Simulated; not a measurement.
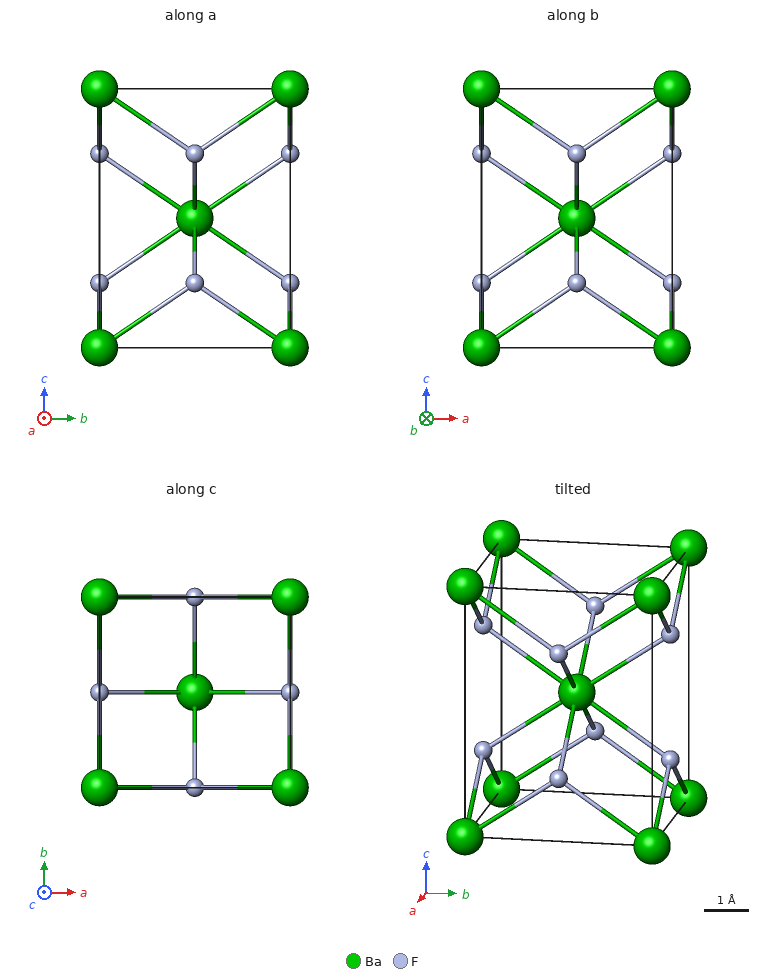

Ball-and-stick representation of a periodic structure, projected along the a axis, along the b axis, along the c axis and slightly off an axis. Atoms at the boundary of the conventional unit cell (the box) are drawn once for each face, edge or corner they touch.

Lattice parameters: a = 4.3801 Å, b = 4.3801 Å, c = 5.9466 Å, α = 90.000°, β = 90.000°, γ = 90.000°.

Set out the cell and atoms as a CIF with its space group and independent sites.

```cif
data_structure
_symmetry_space_group_name_H-M 'I 4/m m m'
_symmetry_Int_Tables_number 139
_cell_length_a 4.3801
_cell_length_b 4.3801
_cell_length_c 5.9466
_cell_angle_alpha 90.000
_cell_angle_beta 90.000
_cell_angle_gamma 90.000
_cell_volume 114.08
loop_
_atom_site_label
_atom_site_type_symbol
_atom_site_symmetry_multiplicity
_atom_site_Wyckoff_symbol
_atom_site_fract_x
_atom_site_fract_y
_atom_site_fract_z
_atom_site_occupancy
Ba1 Ba 2 a 0.0000 0.0000 0.0000 1
F1 F 4 d 0.5000 0.0000 0.7500 1
```

Its origin is a structure type filled with these elements by a generator (whether the compound takes this form wasn't checked). The cell was then strained or its atoms displaced on purpose. The program was used for an electronic-structure calculation on it.

Time and hardware: the run behind this (3 atoms in its input) needed 24 s on 2 threads of AMD EPYC 7R13 (Zen 3), with a peak memory of 1.1 GiB. The command was `dft run input.yaml --threads 2 --pin off --max-ram 20275MiB --backend cpu --events-out ev --progress --plain --runs-dir out`. The host was shared, so the time is rough. The program was a development build.
